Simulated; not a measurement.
System: LiCl, space group I4/mcm (No. 140) (cell built by us, not taken from a database).

Input of the run:
```
crystal:
  lattice:
    - [-4.1711980175, 4.1711980175, 2.5933051524]
    - [4.1711980175, -4.1711980175, 2.5933051524]
    - [4.1711980175, 4.1711980175, -2.5933051524]
  atoms:
    - { symbol: Li, position: [0.1424624146, 0.6424624146, 0.7849248293] }
    - { symbol: Li, position: [0.8575375854, 0.3575375854, 0.2150751707] }
    - { symbol: Li, position: [0.3575375854, 0.1424624146, 0.5] }
    - { symbol: Li, position: [0.6424624146, 0.8575375854, 0.5] }
    - { symbol: Cl, position: [0.848480943, 0.651519057, 0.5] }
    - { symbol: Cl, position: [0.151519057, 0.348480943, 0.5] }
    - { symbol: Cl, position: [0.651519057, 0.151519057, 0.8030381141] }
    - { symbol: Cl, position: [0.348480943, 0.848480943, 0.1969618859] }
basis:
  ecutwfc: 420
kpoints:
  mp_grid: { grid: [6, 6, 6] }
hamiltonian:
  xc: pbe
scf:
  occupations: { method: fixed }
output:
  eigenvalues: true
phonons:
  method: dfpt
  dielectric: true
  rigid_motions: translations
  eigenvectors: true
  qmesh: [2, 2, 2]
  temperatures: { t_max: 1000, t_step: 100 }
  qpath:
    path:
      - [[0.0, 0.0, 0.0], [0.0, 0.0, 0.5], [-0.5, 0.5, 0.5], [0.0, 0.0, 0.0], [0.34663304, 0.34663304, -0.34663304]]
      - [[-0.34663304, 0.65336696, 0.34663304], [-0.5, 0.5, 0.5]]
      - [[0.0, 0.0, 0.5], [0.25, 0.25, 0.25], [0.0, 0.5, 0.0], [0.0, 0.0, 0.0]]
    npoints: 8
```

Command:
```bash
dft run input.yaml --threads 4 --pin off --max-ram 8192MiB --backend cpu --events-out ev --progress --plain --runs-dir out
```

Method: harmonic phonon frequencies at the irreducible points of a q mesh with atoms at rest in the given cell, q in fractions of the reciprocal cell vectors, no long-range term at q = 0, imaginary frequencies are negative, the first points where there are many; plane waves with PAW datasets. Level: PBE, no spin polarisation.

wave cutoff 420 eV; k mesh 6×6×6; occupations fixed; pressure 0 GPa; phonon method linear response; q mesh 2×2×2.

Predict the phonon frequencies at several wave vectors (in fractions of the reciprocal vectors of the given cell).

No frequency is imaginary, so the structure is stable to these displacements at the wave vectors computed. The highest mode among the wave vectors computed lies at 399.4 cm⁻¹, at (0 0 −0.5) (at the zone centre itself the field of polar modes is left out).

| at | frequency (cm⁻¹) |
| --- | --- |
| (0 0 0) | 0.0 |
| (0 0 0) | 0.0 |
| (0 0 0) | 0.0 |
| (0 0 0) | 51.7 |
| (0 0 0) | 113.6 |
| (0 0 0) | 116.4 |
| (0 0 0) | 149.9 |
| (0 0 0) | 149.9 |
| (0 0 0) | 149.9 |
| (0 0 0) | 150.0 |
| (0 0 0) | 150.0 |
| (0 0 0) | 163.8 |
| (0 0 0) | 163.8 |
| (0 0 0) | 170.7 |
| (0 0 0) | 194.1 |
| (0 0 0) | 200.9 |
| (0 0 0) | 212.2 |
| (0 0 0) | 234.0 |
| (0 0 0) | 275.2 |
| (0 0 0) | 275.2 |
| (0 0 0) | 299.7 |
| (0 0 0) | 299.7 |
| (0 0 0) | 318.2 |
| (0 0 0) | 367.3 |
| (0 0 −0.5) | 19.4 |
| (0 0 −0.5) | 35.2 |
| (0 0 −0.5) | 76.0 |
| (0 0 −0.5) | 100.1 |
| (0 0 −0.5) | 107.6 |
| (0 0 −0.5) | 124.8 |
| (0 0 −0.5) | 131.2 |
| (0 0 −0.5) | 135.7 |
| (0 0 −0.5) | 138.6 |
| (0 0 −0.5) | 145.3 |
| (0 0 −0.5) | 148.4 |
| (0 0 −0.5) | 150.9 |
| (0 0 −0.5) | 163.8 |
| (0 0 −0.5) | 172.7 |
| (0 0 −0.5) | 179.7 |
| (0 0 −0.5) | 205.9 |
| (0 0 −0.5) | 220.4 |
| (0 0 −0.5) | 237.5 |
| (0 0 −0.5) | 262.8 |
| (0 0 −0.5) | 281.8 |
| (0 0 −0.5) | 303.2 |
| (0 0 −0.5) | 336.6 |
| (0 0 −0.5) | 370.1 |
| (0 0 −0.5) | 399.4 |
| (0 −0.5 0) | 68.5 |
| (0 −0.5 0) | 68.5 |
| (0 −0.5 0) | 93.7 |
| (0 −0.5 0) | 93.7 |
| (0 −0.5 0) | 105.0 |
| (0 −0.5 0) | 105.0 |
| (0 −0.5 0) | 130.7 |
| (0 −0.5 0) | 130.7 |
| (0 −0.5 0) | 158.2 |
| (0 −0.5 0) | 158.2 |
| (0 −0.5 0) | 179.6 |
| (0 −0.5 0) | 179.6 |
(the first 60 of 96 rows)

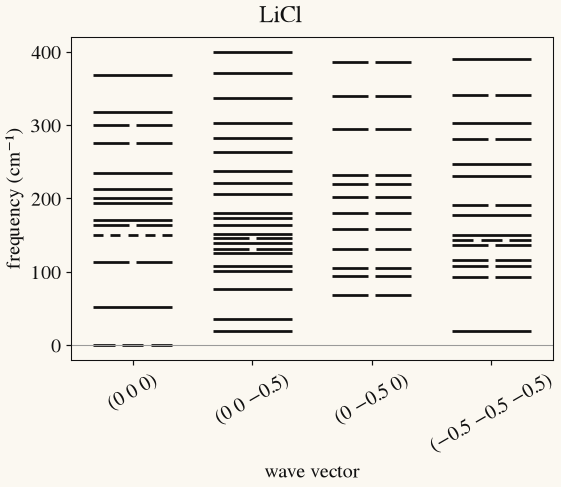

Imaginary frequencies are drawn as negative.

Run time: a run of the PBE phonon calculation behind this needed 8.2 min of wall time on 4 threads of Intel Xeon Platinum 8259CL (Skylake/Cascade Lake), with a peak memory of 2.6 GiB. The host was shared, and the program was a development build.
